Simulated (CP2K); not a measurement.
# Single-point calculation of PbCl₂

PbCl₂ (R3m, 3 atoms in the cell), computed with DFT, PBE, Gaussian and plane waves, basis SZV-MOLOPT-SR-GTH, GTH potentials (CP2K 2026.2).

The structure was built on a prototype by a generator. The geometry comes from this level: r2scan-rvv10 (a point of a series of volumes). It belongs to a series of runs on one base structure; here: volume +6%.

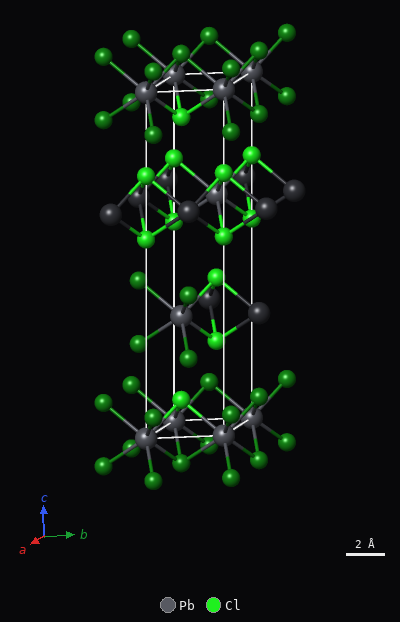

Figure 1. The structure as given in the input (ball-and-stick view of the cell 3 times as large as that of the calculation, set on its symmetry axes, seen slightly off an axis; neighbours outside the cell are drawn fainter). Near neighbours in the crystal (not all of them lie inside the picture): Pb has 6 Cl at 2.97 to 2.98 Å; Cl has 3 Pb at 2.97 to 2.98 Å.

Input file
```
&GLOBAL
 PROJECT run
 RUN_TYPE ENERGY_FORCE
 PRINT_LEVEL LOW
&END GLOBAL
&FORCE_EVAL
 METHOD QS
 STRESS_TENSOR ANALYTICAL
 &DFT
  BASIS_SET_FILE_NAME BASIS_MOLOPT
  POTENTIAL_FILE_NAME GTH_POTENTIALS
  &QS
   EXTRAPOLATION USE_GUESS
  &END QS
  &MGRID
   CUTOFF 350
   REL_CUTOFF 50
  &END MGRID
  &XC
   &XC_FUNCTIONAL PBE
   &END XC_FUNCTIONAL
  &END XC
  &KPOINTS
   SCHEME MONKHORST-PACK 5 5 5
   SYMMETRY F
   FULL_GRID F
  &END KPOINTS
  &SCF
   ADDED_MOS 9
   EPS_SCF 1e-6
   MAX_SCF 80
   &DIAGONALIZATION
   &END DIAGONALIZATION
   &MIXING
    METHOD BROYDEN_MIXING
    ALPHA 0.3
   &END MIXING
   &SMEAR
    METHOD FERMI_DIRAC
    ELECTRONIC_TEMPERATURE [K] 232
   &END SMEAR
   &PRINT
    &ITERATION_INFO
    &END ITERATION_INFO
   &END PRINT
  &END SCF
 &END DFT
 &SUBSYS
  &CELL
   A 6.76375961 0.00000000 0.00000000
   B 5.46959654 3.97893928 0.00000000
   C 5.46959654 1.77900424 3.55908720
  &END CELL
  &COORD
   SCALED
   Pb 0.00011954 0.00011954 0.00011954
   Cl 0.42481041 0.42481041 0.42481041
   Cl 0.24173672 0.24173672 0.24173672
  &END COORD
  &KIND Pb
   BASIS_SET SZV-MOLOPT-SR-GTH
   POTENTIAL GTH-PBE
  &END KIND
  &KIND Cl
   BASIS_SET SZV-MOLOPT-SR-GTH
   POTENTIAL GTH-PBE
  &END KIND
 &END SUBSYS
 &PRINT
  &STRESS_TENSOR
  &END STRESS_TENSOR
  &FORCES
  &END FORCES
 &END PRINT
&END FORCE_EVAL
```

Hardware: 2 threads of Arm Neoverse V2, 24 GiB of memory available, shared host.

Launched with:
```bash
cp2k.psmp -i run.inp
```

Output
```
f2gs7l

 CP2K| version string:                                       CP2K version 2026.2
 CP2K|            -lib tblite libvori libbqb
 CP2K| Input file name                                                   run.inp

 GLOBAL| Force Environment number                                              1
 GLOBAL| Cholesky decomposition library                                ScaLAPACK
 GLOBAL| Direct generalized diagonalization requested                          F
 GLOBAL| Matrix multiplication library                                 ScaLAPACK

 GENERATE|  Preliminary Number of Bonds generated:                             0
 GENERATE|  Achieved consistency in connectivity generation.

 *******************************************************************************
 *******************************************************************************
 **                                                                           **
 **     #####                         ##              ##                      **
 **    ##   ##            ##          ##              ##                      **
 **   ##     ##                       ##            ######                    **
 **   ##     ##  ##   ##  ##   #####  ##  ##   ####   ##    #####    #####    **
 **   ##     ##  ##   ##  ##  ##      ## ##   ##      ##   ##   ##  ##   ##   **
 **   ##  ## ##  ##   ##  ##  ##      ####     ###    ##   ######   ######    **
 **    ##  ###   ##   ##  ##  ##      ## ##      ##   ##   ##       ##        **
 **     #######   #####   ##   #####  ##  ##  ####    ##    #####   ##        **
 **           ##                                                    ##        **
 **                                                                           **
 **                                                ... make the atoms dance   **
 **                                                                           **
 **                      J. Chem. Phys. 152, 194103 (2020)                    **
 **                                                                           **
 *******************************************************************************

 *** available. The full set of unoccupied MOs will be used. Use           ***
 *** 'ADDED_MOS -1' to always use all available MOs and to get rid of this ***
 *** warning.                                                              ***

 TOTAL NUMBERS AND MAXIMUM NUMBERS

  Total number of            - Atomic kinds:                                   2
                             - Atoms:                                          3
                             - Shell sets:                                     3
                             - Shells:                                         6
                             - Primitive Cartesian functions:                 13
                             - Cartesian basis functions:                     12
                             - Spherical basis functions:                     12

  Maximum angular momentum of- Orbital basis functions:                        1
                             - Local part of the GTH pseudopotential:          0
                             - Non-local part of the GTH pseudopotential:      4

 SCF PARAMETERS         Density guess:                                    ATOMIC
                        --------------------------------------------------------
                        max_scf:                                              80
                        max_scf_history:                                       0
                        max_diis:                                              4
                        --------------------------------------------------------
                        eps_scf:                                        1.00E-06
                        eps_scf_history:                                0.00E+00
                        eps_diis:                                       1.00E-01
                        eps_eigval:                                     1.00E-05
                        --------------------------------------------------------
                        level_shift [a.u.]:                             0.000000
                        added MOs                                         3    0
                        --------------------------------------------------------
                        Mixing method:                            BROYDEN_MIXING
                                                charge density mixing in g-space
                        --------------------------------------------------------
                        Smear method:                                FERMI_DIRAC
                        Electronic temperature [K]:                        232.0
                        Electronic temperature [a.u.]:                  7.35E-04
                        Accuracy threshold:                             1.00E-10
                        --------------------------------------------------------
                        No outer SCF

 Extrapolation method: initial_guess

 Number of electrons:                                                         18
 Number of occupied orbitals:                                                  9
 Number of molecular orbitals:                                                12

 Number of orbital functions:                                                 12
 Number of independent orbital functions:                                     12

 SCF WAVEFUNCTION OPTIMIZATION

  ------------------------------------------------------------------------------
     1 NoMix/Diag. 0.30E+00    0.3     0.58349323       -33.3952500374 -3.34E+01
     2 Broy./Diag. 0.30E+00    0.4     0.06227647       -32.7841939896  6.11E-01
     3 Broy./Diag. 0.30E+00    0.4     0.15409192       -33.3987883948 -6.15E-01
     4 Broy./Diag. 0.30E+00    0.4     0.08214585       -33.6178591740 -2.19E-01
     5 Broy./Diag. 0.30E+00    0.4     0.06635492       -33.4009969854  2.17E-01
     6 Broy./Diag. 0.30E+00    0.4     0.01328446       -33.5730702862 -1.72E-01
     7 Broy./Diag. 0.30E+00    0.4     0.01088716       -33.5393842347  3.37E-02
     8 Broy./Diag. 0.30E+00    0.4     0.00161437       -33.5676590064 -2.83E-02
     9 Broy./Diag. 0.30E+00    0.4     0.00012057       -33.5635546957  4.10E-03
    10 Broy./Diag. 0.30E+00    0.4     0.00005332       -33.5643329389 -7.78E-04
    11 Broy./Diag. 0.30E+00    0.4     0.00000203       -33.5641591844  1.74E-04
    12 Broy./Diag. 0.30E+00    0.4     0.00000090       -33.5641488727  1.03E-05

  *** SCF run converged in    12 steps ***

  Electronic density on regular grids:        -17.9999999971        0.0000000029
  Core density on regular grids:               17.9999999969       -0.0000000031
  Total charge density on r-space grids:       -0.0000000002
  Total charge density g-space grids:          -0.0000000002

  Overlap energy of the core charge distribution:               0.00000000000101
  Self energy of the core charge distribution:                -74.73687432895380
  Core Hamiltonian energy:                                     17.68589894985281
  Hartree energy:                                              30.43145835038069
  Exchange-correlation energy:                                 -6.94463184402960
  Electronic entropic energy:                                  -0.00000000000000
  Fermi energy:                                                 0.08129944695704

  Total energy:                                               -33.56414887274889
  Total energy (extrapolated to T->0):                        -33.56414887274889

 ENERGY| Total FORCE_EVAL ( QS ) energy [hartree]            -33.564159210840700

 FORCES| Atomic forces [hartree/bohr]
 FORCES|   Atom     x               y               z               |f|
 FORCES|      1 -2.24433362E-04 -7.29961104E-05 -4.51197100E-05   2.40280158E-04
 FORCES|      2 -9.56143770E-04 -3.10987828E-04 -1.92224703E-04   1.02365750E-03
 FORCES|      3  1.18098443E-03  3.84116412E-04  2.37426298E-04   1.26437371E-03
 FORCES| Sum     4.07293725E-07  1.32473646E-07  8.18843444E-08
 FORCES| Total atomic force                                       4.36053312E-07

 STRESS| Analytical stress tensor [bar]
 STRESS|                        x                   y                   z
 STRESS|      x        7.90010151693E+03  -2.22225183499E+03  -1.37361636989E+03
 STRESS|      y       -2.22225183499E+03   1.40096649044E+04  -4.46772786238E+02
 STRESS|      z       -1.37361636989E+03  -4.46772786238E+02   1.44562995361E+04
 STRESS| 1/3 Trace                                             1.21220219858E+04
 STRESS| Determinant                                           1.49786181359E+12

 STRESS| Eigenvectors and eigenvalues of the analytical stress tensor [bar]
 STRESS|                        1                   2                   3
 STRESS| Eigenvalues   6.90114581031E+03   1.47324584758E+04   1.47324616713E+04
 STRESS|      x           0.934045441352     -0.025434918704     -0.356247355641
 STRESS|      y           0.303801924111     -0.467866671374      0.829942870759
 STRESS|      z           0.187785793916      0.883432987118      0.429281554315
```

Key numbers

```json
{"quantity": "outcome", "value": "converged"}
{"quantity": "space group (tolerance 0.01 Å)", "value": "R3m (160)"}
{"quantity": "free energy", "value": "−913.3273 eV"}
{"quantity": "pressure", "value": "1.21 GPa"}
{"quantity": "largest force (length of the vector)", "value": "0.065 eV/Å"}
{"quantity": "wall time", "value": "5.2 s (CPU time 9.5 s)"}
{"quantity": "peak memory", "value": "0.41 GiB"}
```

Notes

Spin–orbit coupling is left out, which matters for Pb.
